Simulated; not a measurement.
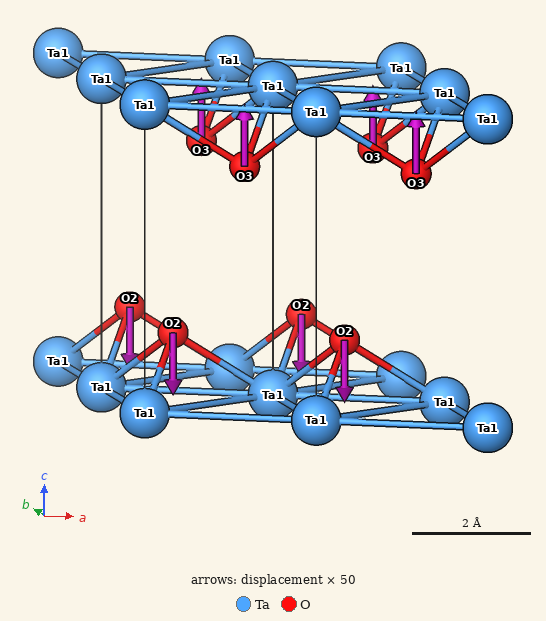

This is a relaxation of a crystal of TaO₂ (built on the CdI2 type). The starting structure is drawn; purple arrows show the displacements (the part carried along by the change of the cell is left out), magnified 50 times.

Style: ball-and-stick. Shown: the cell of the calculation, repeated 2 × 2 × 1 with one cell outlined, slightly off an axis.

Case: volume × 1.020.

The calculation used DFT PBEsol, scalar-relativistic, plane waves, PAW.

Input file:
```yaml
crystal:
  lattice:
    - [3.0286183057, 0.0, 0.0]
    - [-1.5143091528, 2.6228603911, 0.0]
    - [0.0, 0.0, 5.2981957462]
  atoms:
    - { symbol: Ta, position: [0.0, 0.0, 0.0], spin: 0.05 }
    - { symbol: O, position: [0.3333333333, 0.6666666667, 0.2125396147] }
    - { symbol: O, position: [0.6666666667, 0.3333333333, 0.7874603853] }
basis:
  ecutwfc: 420
  ecutrho_ratio: 4
kpoints:
  mp_grid: { grid: [12, 12, 6] }
hamiltonian:
  xc: pbesol
scf:
  occupations: { method: gaussian, width: 0.05 }
output:
  forces: true
  stress: true
  eigenvalues: true
  populations: true
magnetization:
  spin_polarized: true
relax:
  f_tol: 0.01
  max_steps: 40
  cell: { stress_tol: 0.1, fix: [volume] }
```

> Which element moves most?

Oxygen: up to 0.022 Å, against 0.000 Å for tantalum.

> What did the optimiser do to the structure, and how much energy did it gain?

After 2 accepted moves (3 points after the start) the energy has fallen by 3.6 meV per atom. Largest force component: 0.36 eV/Å at the start, 0.0039 eV/Å at the end. The pressure goes from −4.08 to −0.15 GPa. The SCF was repeated once at an unchanged geometry on a basis and grid sized afresh for the cell, which shifted the energy by 0.1 meV per atom at most. The largest moves relative to the cell, 0.022 Å, are those of O2 and O3. O3 goes along +c. Ta stays in place. The drawn cell changes at constant volume: a = b 3.029 → 3.010 Å (−0.6 %), c 5.298 → 5.364 Å (+1.2 %). Near-neighbour distances that change, for instance: Ta1–Ta1 3.029 → 3.010 Å, Ta1–O2 2.080 → 2.067 Å. The space group stays P-3m1 (No. 164). The program noted that the starting moments weren't kept.

Time and hardware: the PBEsol fixed-volume relaxation behind this (3 atoms in its input) needed 20 s on 4 threads (processor not recorded). The program was a development build.
